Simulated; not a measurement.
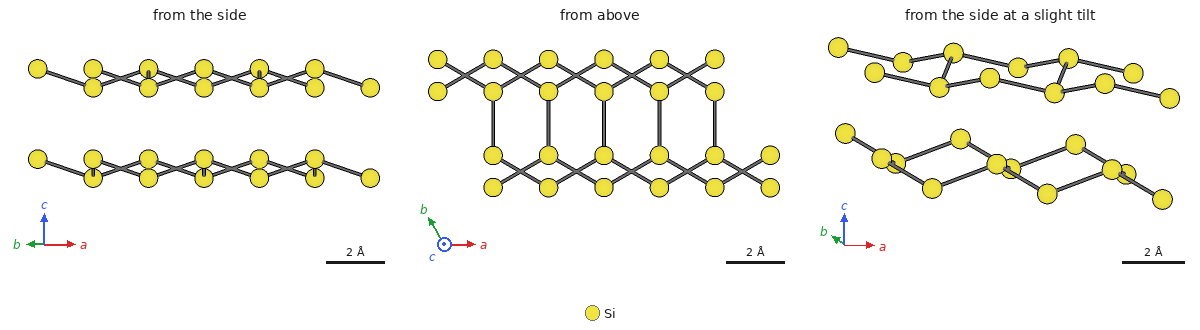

A ball-and-stick picture of a periodic sheet, seen from the side, from above and from the side at a slight tilt. The surface normal points up in side views; the vacuum is left out. 3×2 cells are drawn in the plane, with atoms at the edges repeated.

The cell holds 4 Si.

### How far does the slab extend along the normal?

About 3.8 Å from the lowest to the highest atom.

### Write the layer sequence, upper face first.

Four planes: Si / Si / Si / Si.

### How is it built?

Each Si has three Si in a trigonal pyramidal arrangement at about 2.3 Å. The contacts within bonding distance build Si layers parallel to the surface.

It goes back to a structure type filled with this element by a generator (whether the element takes this form wasn't checked). The atoms were relaxed in a fixed cell with the program, DFT PBE+D3(BJ), scalar-relativistic, plane waves, PAW.

Time and hardware: the PBE+D3(BJ) relaxation behind this (4 atoms in its input) took 4.1 min on one thread (processor not recorded). The program was a development build.
